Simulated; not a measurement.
# Single-point calculation of Bi₂O₃

The run: single-point calculation of Bi₂O₃ (5 atoms in the cell). Method and program: DFT, PBE, plane waves, PAW, no spin polarisation.

The structure was built on a prototype by a generator. The geometry comes from this level: r2SCAN (a point of a series of volumes). It belongs to a series of runs on one base structure; here: volume +4%. Figures and captions count atoms from 1; the log counts them from 0 in places.

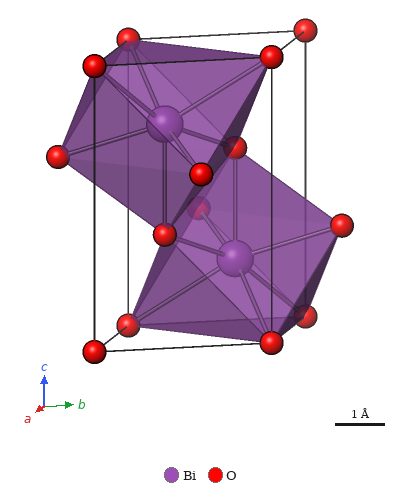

The structure as given in the input (polyhedral view of the cell of the calculation, seen slightly off an axis; polyhedra are completed across the faces of the cell). An atom can appear more than once, as a periodic image.

Input file:
```yaml
crystal:
  lattice:
    - [3.9118273301, 0.0, 0.0]
    - [-1.9559136651, 3.3877418431, 0.0]
    - [0.0, 0.0, 6.011991529]
  atoms:
    - { symbol: Bi, position: [0.3333333333, 0.6666666667, 0.244339181] }
    - { symbol: Bi, position: [0.6666666667, 0.3333333333, 0.755660819] }
    - { symbol: O, position: [0.0, 0.0, 0.0] }
    - { symbol: O, position: [0.3333333333, 0.6666666667, 0.6310922998] }
    - { symbol: O, position: [0.6666666667, 0.3333333333, 0.3689077002] }
kpoints:
  mp_grid: { grid: [6, 6, 2] }
hamiltonian:
  xc: pbe
scf:
  occupations: { method: fermi_dirac, width: 0.02 }
  n_extra_bands: 5
output:
  forces: true
  stress: true
  eigenvalues: true
basis:
  ecutwfc: 260
```

Launched with:
```bash
dft run input.yaml --threads 2 --pin off --max-ram 3686MiB --backend cpu --events-out ev --progress --plain --runs-dir out
```

What the program printed:
```
Warning: basis.ecutwfc = 260 eV is below the records' recommended 420 eV, and the density's cutoff is lower with it unless basis.ecutrho_ratio is high enough to keep the records' density cutoff: compare with a run at a higher cutoff
scf.n_extra_bands = 5 over 24 filled bands (N_el = 48.0): the run solves 29 bands
Engine: dft, aarch64-unknown-linux-gnu
Pseudopotentials: kind: paw
Pseudopotential: Bi, paw, valence charge 15, recommended cutoff 420 eV (normal), Bi.paw
Pseudopotential: O, paw, valence charge 6, recommended cutoff 420 eV (normal), O.paw
Functional definition: PBE
  parameter kappa = 0.804
  parameter beta = 0.06672455060314922
  exchange = pbe_x(kappa = kappa, mu = beta*pi^2/3)
  correlation = pbe_c(beta = beta)
Crystal: 5 atoms, lattice volume = 79.672 Å³
Basis set: ecut = 260 eV, 747 PW (Γ), exchange–correlation on 48×48×64 points (8 copies of the dense FFT grid, shifted against one another)
Bands: 29, of which v1, the nominal top of the filled ones, is band 24 counted from 1 (23 counted from 0)
Symmetry: 12 space group operations
Space group: P-3m1 (ITA 164), of the structure as read, at distance tolerance 4.3e-5 Å
k-points: 14 of 72
Non-local potential: Bi, projectors of the file, l = 0: 2, l = 1: 2, l = 2: 2, l = 3: 2
Non-local potential: O, projectors of the file, l = 0: 2, l = 1: 2, l = 2: 1
PAW form: soft (Blöchl's): semilocal exchange-correlation on the pseudo side does not see the compensation charge
PAW one-centre angular grid: Bi, 590 points (default); XC on 64 Gauss nodes
PAW one-centre angular grid: O, 110 points (default); XC on 64 Gauss nodes
Initial density: superposition of atomic densities (neutral atoms: chi_scale 0, normalization atom), corrected by the library's trained network
Initial wavefunctions: pseudopotential atomic-orbital guess
Functional: x = pbe(κ = 0.804, μ = 0.2195149727645171), c = pbe(β = 0.06672455060314922)
SCF iter   1: F=—  HF=-26488.249930 eV  |F-HF|=—  |Δ(HF+E_count)|=         —  Δρ=3.91e-2  dr2=4.08e-1  ethr=1.77e-3  ⟨swp⟩=6.9  Hψ=1700  notcnv=0
preconditioner: auto → Resta (q_TF=auto, 2.507 Å⁻¹)  ε∞=3.7  [insulator: Δε(μ)=0.919 eV  Ē_g=17.550 eV  σ=0.020 eV  W_gap=1.00  n_scr=22 (ndim 8)  ℏωp=28.8 eV  f_vac=0.032  D(μ)=0.00/eV (n_scr^D=0)  ε∞_Penn≈3.7]
SCF iter   2: F=—  HF=-26488.184463 eV  |F-HF|=—  |Δ(HF+E_count)|=   6.55e-2  Δρ=1.49e-2  dr2=9.73e-2  ethr=8.50e-4  ⟨swp⟩=2.1  Hψ=770  notcnv=0  defer=13
SCF iter   3: F=—  HF=-26488.180013 eV  |F-HF|=—  |Δ(HF+E_count)|=   4.45e-3  Δρ=8.41e-3  dr2=1.15e-2  ethr=2.03e-4  ⟨swp⟩=2.0  Hψ=565  notcnv=0  defer=13
SCF iter   4: F=—  HF=-26488.184359 eV  |F-HF|=—  |Δ(HF+E_count)|=   4.35e-3  Δρ=2.19e-3  dr2=3.14e-3  ethr=2.39e-5  ⟨swp⟩=2.0  Hψ=618  notcnv=0  defer=13
SCF iter   5: F=—  HF=-26488.184139 eV  |F-HF|=—  |Δ(HF+E_count)|=   2.20e-4  Δρ=5.10e-4  dr2=1.40e-4  ethr=6.54e-6  ⟨swp⟩=2.0  Hψ=478  notcnv=0  defer=13
SCF iter   6: F=—  HF=-26488.184155 eV  |F-HF|=—  |Δ(HF+E_count)|=   1.55e-5  Δρ=1.21e-4  dr2=7.12e-6  ethr=2.92e-7  ⟨swp⟩=2.6  Hψ=645  notcnv=0  defer=13
SCF iter   7: F=—  HF=-26488.184155 eV  |F-HF|=—  |Δ(HF+E_count)|=   7.91e-7  Δρ=1.97e-5  dr2=1.88e-7  ethr=1.48e-8  ⟨swp⟩=2.1  Hψ=723  notcnv=0  defer=13
SCF iter   8: F=-26488.184156 eV  HF=-26488.184155 eV  |F-HF|=2.12e-9  |Δ(HF+E_count)|=   1.31e-7  Δρ=2.53e-6  dr2=4.46e-9  ethr=2.08e-10  ⟨swp⟩=8.1  Hψ=1704  notcnv=0
SCF 1 converged in 8 iterations: F = -26488.184156 eV  dr2 = 4.46e-9
  greatest PAW one-centre occupation: 0.998 electrons in one spin orbital (limit 2), on the Bi atom at site 1 (counted from 0), in its partial waves of l = 2
```

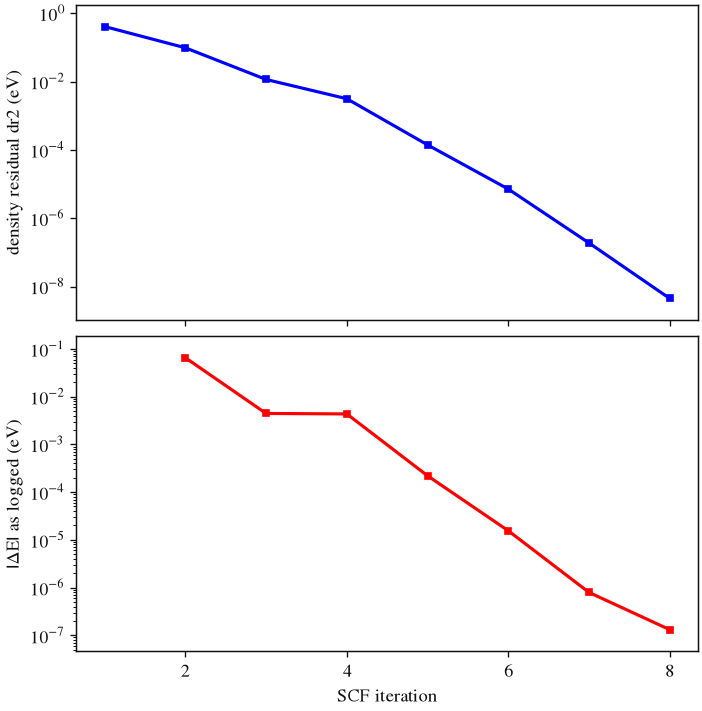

Convergence of the self-consistent field: density residual dr2 and size of the energy change against the SCF iteration. The residual falls at every step.

```
SCF converged after 8 iterations
Free energy (F): -26488.184156 eV
Harris-Foulkes:  -26488.184155 eV  (|F-HF|=2.12e-9)
Internal energy: -26488.184156 eV  (E = F + TS)
E sigma→0 (E₀):  -26488.184156 eV
Fermi energy:    11.088701 eV
--- Per-component energies (eV) ---
  E_band       = -137.903085
  E_kinetic    = 1150.975333
  E_local      = -3589.200766  (includes V_loc(G=0)·N_el)
  E_nonlocal   = 1242.965156
  E_hartree    = 1154.108508
  E_xc         = -533.585157
  E_vxc        = -582.555051  (∫ρ·V_xc dr)
  E_paw        = -21788.901014  (= ΣΔE_a)
  E_vpaw       = -668.333924  (= ΣTr[D̂ρ^β])
  E_aug_tail   = 0.029461  (compensation charges beyond the density's cutoff)
  E_ewald      = -4124.575677
  E_smearing   = -0.000000  (= −TS)
  E_closure    = -0.000000  (closes the sum)
  Σ components = -26488.184156   (vs F -26488.184156, Δ=0.00e0)
--- Forces (eV/Å), atoms counted from 1 ---
  atom   1  Bi     0.00000000    -0.00000000     0.20221123
  atom   2  Bi    -0.00000000     0.00000000    -0.20221123
  atom   3  O      0.00000000     0.00000000    -0.00000000
  atom   4  O      0.00000000    -0.00000000    -0.19267467
  atom   5  O     -0.00000000     0.00000000     0.19267467
  max |Σ_I F_I| component: 3.70e-17 eV/Å
--- Stress (GPa, compression-positive) ---
       -0.588798       0.000000      -0.000000
        0.000000      -0.588798       0.000000
       -0.000000       0.000000      -0.152657
  P = ⅓ Tr σ = -0.4434 GPa (-4.434 kbar)
--- Band table (eV; the first three rows and the last of 14) ---
  k-point 0: bands = ["-12.2196", "-12.1101", "-12.1014", "-12.1014", "-12.0866", "-12.0866", "-12.0764", "-12.0764", "-12.0285", "-12.0285", "-8.4644", "-6.6325", "-6.1316", "0.7648", "2.3404", "6.2923", "6.8989", "6.8989", "8.2134", "8.2134", "8.6667", "8.6667", "8.7459", "10.1477", "12.8395", "14.7737", "14.7737", "15.1304", "15.1304"]
  k-point 1: bands = ["-12.2112", "-12.1179", "-12.1179", "-12.1103", "-12.1103", "-12.1017", "-12.0528", "-12.0528", "-12.0484", "-12.0484", "-8.3406", "-7.0030", "-5.9693", "0.8924", "2.3535", "6.5022", "6.9360", "6.9360", "8.1274", "8.1274", "8.6783", "8.6783", "9.1306", "9.9333", "12.0582", "13.6733", "13.6733", "15.1207", "16.3900"]
  k-point 2: bands = ["-12.2218", "-12.1118", "-12.1005", "-12.0900", "-12.0888", "-12.0796", "-12.0746", "-12.0672", "-12.0653", "-12.0269", "-8.2720", "-6.6108", "-6.0575", "0.6059", "1.9409", "5.9103", "6.5299", "6.8453", "8.1176", "8.5206", "8.5372", "8.7551", "9.1074", "9.7095", "13.1931", "14.2559", "14.6691", "14.8477", "15.6847"]
  k-point 13: bands = ["-12.2142", "-12.2142", "-12.0994", "-12.0982", "-12.0982", "-12.0779", "-12.0726", "-12.0645", "-12.0401", "-12.0401", "-7.0126", "-7.0126", "-5.8642", "0.2560", "0.2560", "4.8246", "7.1203", "7.1769", "7.1769", "7.6277", "7.6277", "8.9402", "9.8664", "9.8664", "14.1305", "14.2868", "14.2868", "15.9781", "15.9781"]
```

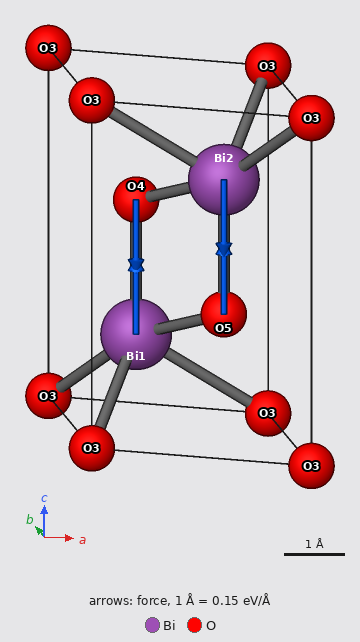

Forces on the atoms as blue arrows (ball-and-stick view of the cell of the calculation, seen slightly off an axis; atoms are numbered from 1 in the order of the input). The largest act on Bi1, Bi2 (0.20 eV/Å); O4, O5 (0.19 eV/Å). The geometry is not a stationary point of this energy.

Results in brief:

- outcome: converged
- space group (tolerance 0.01 Å): P-3m1 (164)
- electrons treated: 48
- free energy: −26488.1842 eV
- Fermi energy: 11.089 eV
- gap on the k-point mesh: 1.09 eV
- pressure: −0.44 GPa
- largest force (length of the vector): 0.202 eV/Å
- hardware: 2 threads of Arm Neoverse V2, 24 GiB of memory available, shared host
- wall time: 0.73 s (CPU time 1.3 s)
- peak memory: 0.28 GiB

Remarks:

The program warns: the cutoff is below the recommended one. Spin–orbit coupling is left out, which matters for Bi.
